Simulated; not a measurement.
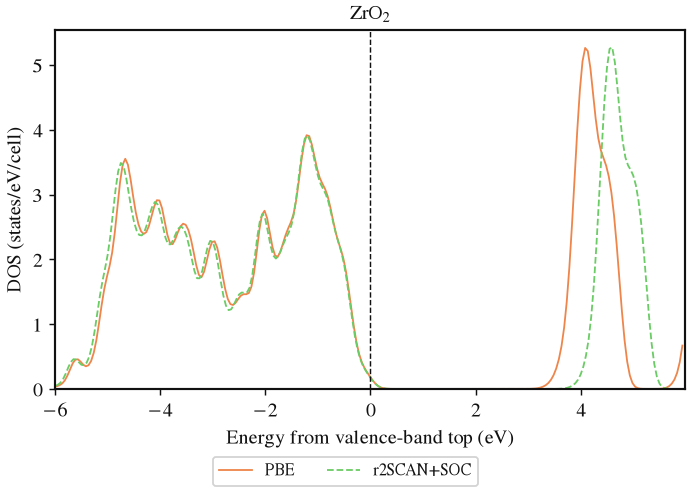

Total densities of states of ZrO2, space group Fm-3m (No. 225), 3 atoms in the cell, fluorite type, by two methods on the same cell. The curves are built from the levels of the k mesh with Gaussians 0.3 eV wide, which also blur the band edges. Each is counted from its own valence-band top.

**What changes from one method to the other?**

PBE gives a gap of 3.36 eV and r2SCAN+SOC gives a gap of 3.89 eV.

Settings. PBE: DFT, PBE, plane waves, PAW, no spin polarisation, 8×8×8 k mesh, 420 eV cutoff. r2SCAN+SOC: DFT, r2SCAN with spin-orbit coupling, plane waves, PAW, 8×8×8 k mesh, 500 eV cutoff.

Of two timed runs behind this, the shorter needed 0.57 s of wall time and the longer 6.2 s, on 2 threads of AMD EPYC 7R13 (Zen 3), plus one NVIDIA H100 GPU for one of the runs. Shared hosts; development build.
